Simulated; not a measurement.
Geometry relaxation, with input and output: Ge

- system: Ge (2 atoms in the cell)
- method: DFT, PBE, PAW with the program's default frozen-core files, scalar-relativistic, no spin polarisation

The structure was built on a prototype by a generator; it need not be a known phase. It belongs to a series of runs on one base structure; here: bulk cell relaxed. Figures and captions count atoms from 1; the log counts them from 0 in places.

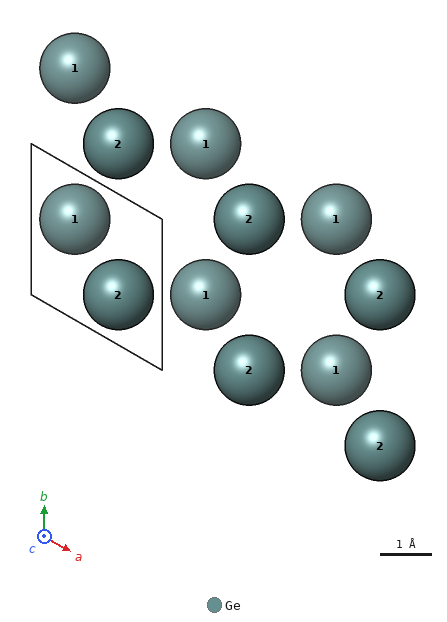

The structure as given in the input (spheres-only view of the cell of the calculation, repeated 3 × 2 × 1, along the c axis; atoms are numbered from 1 in the order of the input). An atom can appear more than once, as a periodic image.

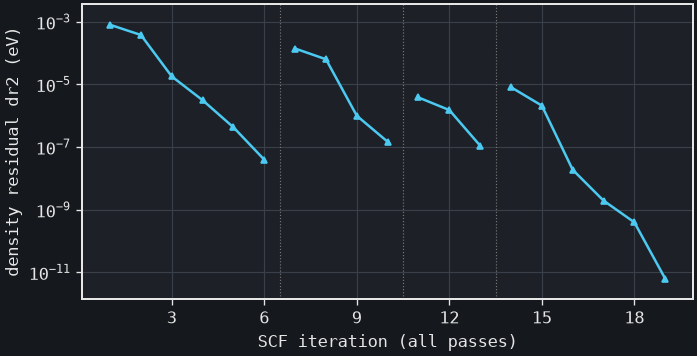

Convergence of the self-consistent field: density residual dr2 against the SCF iteration. The dotted lines part the SCF passes of the relaxation: geometry steps, rejected trials and re-solves on a re-selected basis. The passes take 6, 4, 3 and 6 iterations.

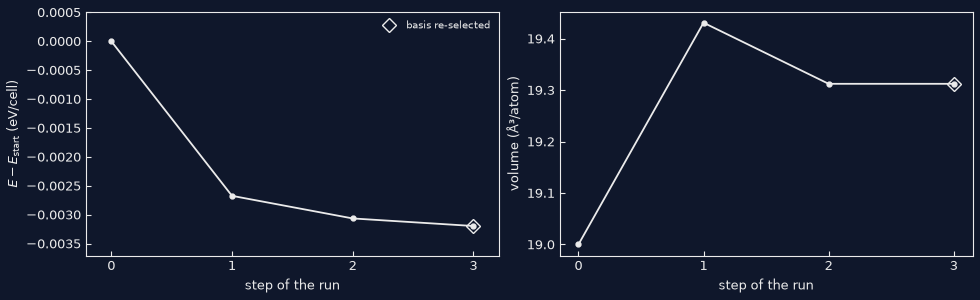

Progress of the relaxation, step by step (the first geometry is step 0 here and step 1 in the log).

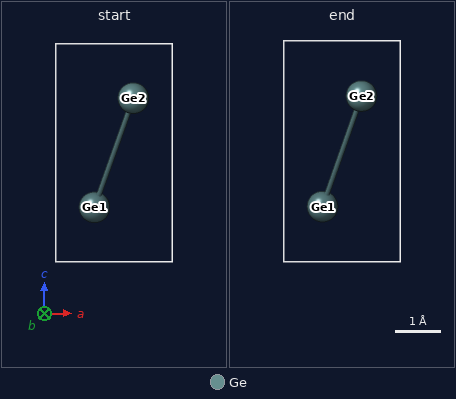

Before (left) and after (right) the relaxation, at one scale (ball-and-stick view of the cell of the calculation, along the b axis). After 2 geometry steps the energy has fallen by 3.1 meV per cell of the calculation. All forces vanish by symmetry, so only the cell relaxes. Pressure: 1.07 GPa at the start and −0.03 GPa at the end. The atoms keep their places relative to the cell (all moves are under 0.005 Å). The drawn cell changes as follows: a = b 3.003 → 3.008 Å (+0.2 %), c 4.865 → 4.929 Å (+1.3 %); the volume changes by +1.6 %. Distances before and after: Ge1–Ge2 2.987 → 3.015 Å, Ge1–Ge1 3.003 → 3.008 Å. The space group stays P6_3/mmc (No. 194). A last SCF at the same geometry on a re-selected plane-wave basis shifts the energy by −0.1 meV per cell of the calculation. (Atoms are counted from 1 in the order of the input.)

These pictures come from the run below.

### The input
```yaml
crystal:
  lattice:
    - [3.00316585, 0.0, 0.0]
    - [-1.501582925, 2.6008179178, 0.0]
    - [0.0, 0.0, 4.8651286769]
  atoms:
    - { symbol: Ge, position: [0.3333333333, 0.6666666667, 0.25] }
    - { symbol: Ge, position: [0.6666666667, 0.3333333333, 0.75] }
kpoints:
  mp_grid: { grid: [17, 17, 9] }
scf:
  occupations: { method: fermi_dirac, width: 0.05 }
hamiltonian:
  xc: pbe
  pseudopotentials: { kind: paw }
output:
  forces: true
  stress: true
relax:
  f_tol: 0.005
  max_steps: 40
  cell: {}
```

Launched with:
```bash
dft run input.yaml --threads 2 --pin off --max-ram 4096MiB --backend cpu --events-out ev --progress --plain --runs-dir out
```

### Log
```
Engine: dft, aarch64-unknown-linux-gnu
Pseudopotentials: kind: paw
Pseudopotential: Ge, paw, valence charge 14, recommended cutoff 420 eV (normal), Ge.paw
Functional definition: PBE
  parameter kappa = 0.804
  parameter beta = 0.06672455060314922
  exchange = pbe_x(kappa = kappa, mu = beta*pi^2/3)
  correlation = pbe_c(beta = beta)
Crystal: 2 atoms, lattice volume = 38.000 Å³
Basis set: ecut = 420 eV, 713 PW (Γ), exchange–correlation on 48×48×72 points (8 copies of the dense FFT grid, shifted against one another)
Bands: 18, of which v1, the nominal top of the filled ones, is band 14 counted from 1 (13 counted from 0)
Symmetry: 24 space group operations
Space group: P63/mmc (ITA 194), of the structure as read, at distance tolerance 3.4e-5 Å
k-points: 165 of 2601
Non-local potential: Ge, projectors of the file, l = 0: 2, l = 1: 2, l = 2: 3, l = 3: 1
PAW form: soft (Blöchl's): semilocal exchange-correlation on the pseudo side does not see the compensation charge
PAW one-centre angular grid: Ge, 590 points (default); XC on 64 Gauss nodes
Initial density: superposition of atomic densities (neutral atoms: chi_scale 0, normalization atom), corrected by the library's trained network
Initial wavefunctions: pseudopotential atomic-orbital guess
Functional: x = pbe(κ = 0.804, μ = 0.2195149727645171), c = pbe(β = 0.06672455060314922)
SCF iter   1: F=—  HF=-8589.315785 eV  |F-HF|=—  |Δ(HF+E_count)|=         —  Δρ=1.66e-3  dr2=8.03e-4  ethr=1.77e-3  ⟨swp⟩=5.0  Hψ=12105  notcnv=0
preconditioner: auto → Kerker (q_TF=auto, 2.593 Å⁻¹)  [metal: Δε(μ)=0.018 eV  Ē_g=22.999 eV  σ=0.050 eV  W_gap=0.09  n_scr=10 (ndim 8)  ℏωp=31.9 eV  f_vac=0.000  D(μ)=0.96/eV (n_scr^D=2)]
SCF iter   2: F=—  HF=-8589.315412 eV  |F-HF|=—  |Δ(HF+E_count)|=   3.73e-4  Δρ=1.07e-3  dr2=3.79e-4  ethr=2.87e-6  ⟨swp⟩=2.0  Hψ=4929  notcnv=0
SCF iter   3: F=—  HF=-8589.315484 eV  |F-HF|=—  |Δ(HF+E_count)|=   7.19e-5  Δρ=2.87e-4  dr2=1.80e-5  ethr=1.35e-6  ⟨swp⟩=2.7  Hψ=5159  notcnv=0
SCF iter   4: F=—  HF=-8589.315447 eV  |F-HF|=—  |Δ(HF+E_count)|=   3.65e-5  Δρ=1.14e-4  dr2=3.14e-6  ethr=6.43e-8  ⟨swp⟩=2.0  Hψ=5216  notcnv=0
SCF iter   5: F=—  HF=-8589.315450 eV  |F-HF|=—  |Δ(HF+E_count)|=   2.71e-6  Δρ=4.51e-5  dr2=4.28e-7  ethr=1.12e-8  ⟨swp⟩=2.0  Hψ=5239  notcnv=0
SCF iter   6: F=-8589.315450 eV  HF=-8589.315450 eV  |F-HF|=4.69e-8  |Δ(HF+E_count)|=   2.18e-7  Δρ=1.39e-5  dr2=3.96e-8  ethr=3.57e-10  ⟨swp⟩=4.0  Hψ=10456  notcnv=0
SCF 1 converged in 6 iterations: F = -8589.315450 eV  dr2 = 3.96e-8
  greatest PAW one-centre occupation: 0.998 electrons in one spin orbital (limit 2), on the Ge atom at site 1 (counted from 0), in its partial waves of l = 2
relax step   1: F+E_penalty+E_count = -8589.31544990 eV  Δ(F+E_penalty+E_count) = +0.000e0 eV  max|allowed force component| = 8.789e-17 eV/Å  Δτ_max = 0.0000 Å  P = +1.074 GPa  Ω = 38.000 Å³  (6 SCF iters, dr2 threshold 1.00e-7 eV, accepted)
Crystal: 2 atoms, lattice volume = 38.862 Å³
Basis set: ecut = 420 eV, 749 PW (Γ), exchange–correlation on 48×48×72 points (8 copies of the dense FFT grid, shifted against one another)
Initial density: handed on by an earlier stage of this run
Initial wavefunctions: those handed on with the density
iter 1 solved again at ethr=4.68e-7 eV; its pass at ethr=3.10e-3 eV (dr2=1.31e-4 eV) is discarded
SCF iter   1: F=—  HF=-8589.318144 eV  |F-HF|=—  |Δ(HF+E_count)|=         —  Δρ=5.87e-4  dr2=1.40e-4  ethr=4.68e-7  ⟨swp⟩=2.4  Hψ=18388  notcnv=0
preconditioner: auto → Kerker (q_TF=auto, 2.583 Å⁻¹)  [metal: Δε(μ)=0.054 eV  Ē_g=22.918 eV  σ=0.050 eV  W_gap=0.26  n_scr=10 (ndim 8)  ℏωp=31.5 eV  f_vac=0.000  D(μ)=0.95/eV (n_scr^D=2)]
SCF iter   2: F=—  HF=-8589.318137 eV  |F-HF|=—  |Δ(HF+E_count)|=   6.86e-6  Δρ=3.88e-4  dr2=6.36e-5  ethr=4.68e-7  ⟨swp⟩=1.0  Hψ=2970  notcnv=0
SCF iter   3: F=—  HF=-8589.318124 eV  |F-HF|=—  |Δ(HF+E_count)|=   1.29e-5  Δρ=5.79e-5  dr2=1.00e-6  ethr=2.27e-7  ⟨swp⟩=2.1  Hψ=3547  notcnv=0
SCF iter   4: F=-8589.318124 eV  HF=-8589.318124 eV  |F-HF|=1.19e-8  |Δ(HF+E_count)|=   4.75e-7  Δρ=2.35e-5  dr2=1.48e-7  ethr=7.14e-10  ⟨swp⟩=4.0  Hψ=10561  notcnv=0
SCF 2 converged in 4 iterations: F = -8589.318124 eV  dr2 = 1.48e-7
relax step   2: F+E_penalty+E_count = -8589.31812388 eV  Δ(F+E_penalty+E_count) = -2.674e-3 eV  max|allowed force component| = 7.401e-17 eV/Å  Δτ_max = 0.0000 Å  P = -0.408 GPa  Ω = 38.862 Å³  energy of the carried Pulay correction = -1.890e-4 eV  (4 SCF iters, dr2 threshold 2.00e-7 eV, accepted)
Crystal: 2 atoms, lattice volume = 38.624 Å³
Basis set: ecut = 420 eV, 725 PW (Γ), exchange–correlation on 48×48×72 points (8 copies of the dense FFT grid, shifted against one another)
iter 1 solved again at ethr=9.85e-9 eV; its pass at ethr=3.10e-3 eV (dr2=2.76e-6 eV) is discarded
SCF iter   1: F=—  HF=-8589.318512 eV  |F-HF|=—  |Δ(HF+E_count)|=         —  Δρ=1.24e-4  dr2=3.84e-6  ethr=9.85e-9  ⟨swp⟩=3.3  Hψ=16639  notcnv=0
preconditioner: auto → Kerker (q_TF=auto, 2.586 Å⁻¹)  [metal: Δε(μ)=0.023 eV  Ē_g=22.931 eV  σ=0.050 eV  W_gap=0.11  n_scr=10 (ndim 8)  ℏωp=31.6 eV  f_vac=0.000  D(μ)=0.94/eV (n_scr^D=2)]
SCF iter   2: F=—  HF=-8589.318515 eV  |F-HF|=—  |Δ(HF+E_count)|=   3.60e-6  Δρ=8.00e-5  dr2=1.52e-6  ethr=9.85e-9  ⟨swp⟩=2.0  Hψ=5278  notcnv=0
SCF iter   3: F=-8589.318515 eV  HF=-8589.318516 eV  |F-HF|=1.36e-7  |Δ(HF+E_count)|=   3.33e-7  Δρ=1.67e-5  dr2=1.11e-7  ethr=7.14e-10  ⟨swp⟩=2.2  Hψ=11360  notcnv=0
SCF 3 converged in 3 iterations: F = -8589.318515 eV  dr2 = 1.11e-7
relax step   3: F+E_penalty+E_count = -8589.31851537 eV  Δ(F+E_penalty+E_count) = -3.915e-4 eV  max|allowed force component| = 7.401e-17 eV/Å  Δτ_max = 0.0000 Å  P = -0.026 GPa  Ω = 38.624 Å³  energy of the carried Pulay correction = -1.379e-4 eV  (3 SCF iters, dr2 threshold 2.00e-7 eV, accepted)
Initial wavefunctions: pseudopotential atomic-orbital guess (no wavefunctions were taken with the density)
iter 1 solved again at ethr=3.55e-8 eV; its pass at ethr=3.10e-3 eV (dr2=9.93e-6 eV) is discarded
SCF iter   1: F=—  HF=-8589.316824 eV  |F-HF|=—  |Δ(HF+E_count)|=         —  Δρ=1.00e-3  dr2=8.16e-6  ethr=3.55e-8  ⟨swp⟩=3.0  Hψ=19582  notcnv=0
preconditioner: auto → Kerker (q_TF=auto, 2.586 Å⁻¹)  [metal: Δε(μ)=0.023 eV  Ē_g=22.933 eV  σ=0.050 eV  W_gap=0.11  n_scr=10 (ndim 8)  ℏωp=31.6 eV  f_vac=0.000  D(μ)=0.94/eV (n_scr^D=2)]
SCF iter   2: F=—  HF=-8589.318179 eV  |F-HF|=—  |Δ(HF+E_count)|=   1.35e-3  Δρ=5.10e-4  dr2=2.11e-6  ethr=2.92e-8  ⟨swp⟩=1.9  Hψ=3218  notcnv=0
SCF iter   3: F=—  HF=-8589.318646 eV  |F-HF|=—  |Δ(HF+E_count)|=   4.67e-4  Δρ=1.96e-5  dr2=1.89e-8  ethr=7.55e-9  ⟨swp⟩=1.2  Hψ=3013  notcnv=0
SCF iter   4: F=—  HF=-8589.318646 eV  |F-HF|=—  |Δ(HF+E_count)|=   5.45e-7  Δρ=2.62e-6  dr2=1.96e-9  ethr=6.75e-11  ⟨swp⟩=2.0  Hψ=5279  notcnv=0
SCF iter   5: F=—  HF=-8589.318646 eV  |F-HF|=—  |Δ(HF+E_count)|=  5.69e-10  Δρ=1.02e-6  dr2=3.96e-10  ethr=7.02e-12  ⟨swp⟩=1.0  Hψ=3024  notcnv=0
SCF iter   6: F=-8589.318646 eV  HF=-8589.318646 eV  |F-HF|=7.28e-12  |Δ(HF+E_count)|=  4.55e-11  Δρ=1.35e-7  dr2=6.30e-12  ethr=1.00e-12  ⟨swp⟩=4.0  Hψ=12277  notcnv=0
SCF 4 converged in 6 iterations: F = -8589.318646 eV  dr2 = 6.30e-12
relax step   4: F+E_penalty+E_count = -8589.31864642 eV  Δ(F+E_penalty+E_count) = -1.310e-4 eV  max|allowed force component| = 5.089e-17 eV/Å  Δτ_max = 0.0000 Å  P = -0.026 GPa  Ω = 38.624 Å³  stress off target by 3.12e-2 GPa  SCF on the basis re-selected at this cell (its energy is not comparable with the rows above)  (6 SCF iters)
basis re-selected at this cell: Δ(F+E_penalty+E_count) = -1.310e-4 eV, ΔP = -0.001 GPa vs the last step (what re-selecting the basis moved, of the pressure what is left beyond the Pulay correction that the steps carried, after the strain that the cell walked since its last selection, with what the two solves' SCF thresholds leave and, on support functions, any second-order correction that the steps lacked; it is no measure of the basis error at this ecutwfc). This SCF's stress stands 3.12e-2 GPa from its target on what of the cell is left free (relax.cell.stress_tol is 5.00e-2 GPa) and its largest allowed force component is 5.09e-17 eV/Å (relax.f_tol is 5.00e-3 eV/Å): within both
SCF converged after 6 iterations
Free energy (F): -8589.318646 eV
Harris-Foulkes:  -8589.318646 eV  (|F-HF|=7.28e-12)
Internal energy: -8589.311022 eV  (E = F + TS)
E sigma→0 (E₀):  -8589.314834 eV
Entropy (-TS):   -0.007625 eV (-3.812 meV/atom)
Fermi energy:    10.758441 eV
--- Per-component energies (eV) ---
  E_band       = -234.829810
  E_kinetic    = 219.707491
  E_local      = -4291.025728  (includes V_loc(G=0)·N_el)
  E_nonlocal   = 829.590946
  E_hartree    = 1873.430966
  E_xc         = -150.979400
  E_vxc        = -128.712505  (∫ρ·V_xc dr)
  E_paw        = -4031.814236  (= ΣΔE_a)
  E_vpaw       = -611.252757  (= ΣTr[D̂ρ^β])
  E_aug_tail   = 0.000681  (compensation charges beyond the density's cutoff)
  E_ewald      = -3038.221741
  E_smearing   = -0.007625  (= −TS)
  E_closure    = -0.000000  (closes the sum)
  Σ components = -8589.318646   (vs F -8589.318646, Δ=0.00e0)
--- Forces (eV/Å), atoms counted from 1 ---
  atom   1  Ge     0.00000000    -0.00000000     0.00000000
  atom   2  Ge    -0.00000000     0.00000000     0.00000000
  max |Σ_I F_I| component: 9.25e-18 eV/Å
--- Stress (GPa, compression-positive) ---
       -0.031233       0.000000       0.000000
        0.000000      -0.031233       0.000000
        0.000000       0.000000      -0.016618
  P = ⅓ Tr σ = -0.0264 GPa (-0.264 kbar)
--- Relaxed structure (3 steps of the walk, 3 accepted, 1 SCFs on fresh bases) ---
  F+E_penalty+E_count = -8589.31864642 eV   max|allowed force component| = 5.089e-17 eV/Å   (the final SCF, on the basis selected at the relaxed cell)
  cell:  # Å, volume = 38.6245 Å³
    - [3.0081020423748983, 0.0, 0.0]
    - [-1.5040510211874492, 2.6050927858725155, 0.0]
    - [0.0, 0.0, 4.928860963374092]
  atoms:
    - { symbol: Ge, position: [0.33333333333333337, 0.6666666666666667, 0.25] }
    - { symbol: Ge, position: [0.6666666666666666, 0.33333333333333337, 0.7500000000000001] }
```

### Trajectory as extended XYZ (Å, eV, eV/Å), 4 frames, from step=1 to step=4
```
2
Lattice="3.0032 0.0000 0.0000 -1.5016 2.6008 0.0000 0.0000 0.0000 4.8651" Properties=species:S:1:pos:R:3:forces:R:3 step=1 energy=-8589.31545 pressure_GPa=1.07
Ge    0.0000    1.7339    1.2163    0.0000   0.0000   0.0000
Ge    1.5016    0.8669    3.6488    0.0000   0.0000   0.0000
2
Lattice="3.0128 0.0000 0.0000 -1.5064 2.6091 0.0000 0.0000 0.0000 4.9438" Properties=species:S:1:pos:R:3:forces:R:3 step=2 energy=-8589.31812 pressure_GPa=-0.41
Ge    0.0000    1.7394    1.2359    0.0000   0.0000   0.0000
Ge    1.5064    0.8697    3.7078    0.0000   0.0000   0.0000
2
Lattice="3.0081 0.0000 0.0000 -1.5041 2.6051 0.0000 0.0000 0.0000 4.9289" Properties=species:S:1:pos:R:3:forces:R:3 step=3 energy=-8589.31852 pressure_GPa=-0.03
Ge    0.0000    1.7367    1.2322    0.0000   0.0000   0.0000
Ge    1.5041    0.8684    3.6966    0.0000   0.0000   0.0000
2
Lattice="3.0081 0.0000 0.0000 -1.5041 2.6051 0.0000 0.0000 0.0000 4.9289" Properties=species:S:1:pos:R:3:forces:R:3 step=4 energy=-8589.31865 pressure_GPa=-0.03
Ge    0.0000    1.7367    1.2322    0.0000   0.0000   0.0000
Ge    1.5041    0.8684    3.6966    0.0000   0.0000   0.0000
```

### Results in brief

- outcome: converged
- space group (tolerance 0.01 Å): P6₃/mmc (194)
- electrons treated: 28
- free energy: −8589.3186 eV
- Fermi energy: 10.758 eV
- pressure: −0.03 GPa
- final volume: 38.62 Å³
- largest force (length of the vector) at the end: under 0.001 eV/Å
- final cell: a = 3.008 Å, b = 3.008 Å, c = 4.929 Å, α = 90.00°, β = 90.00°, γ = 120.00°
- hardware: 2 threads of Arm Neoverse V1, 24 GiB of memory available, shared host
- wall time: 10 s (CPU time 20 s)
- peak memory: 0.39 GiB
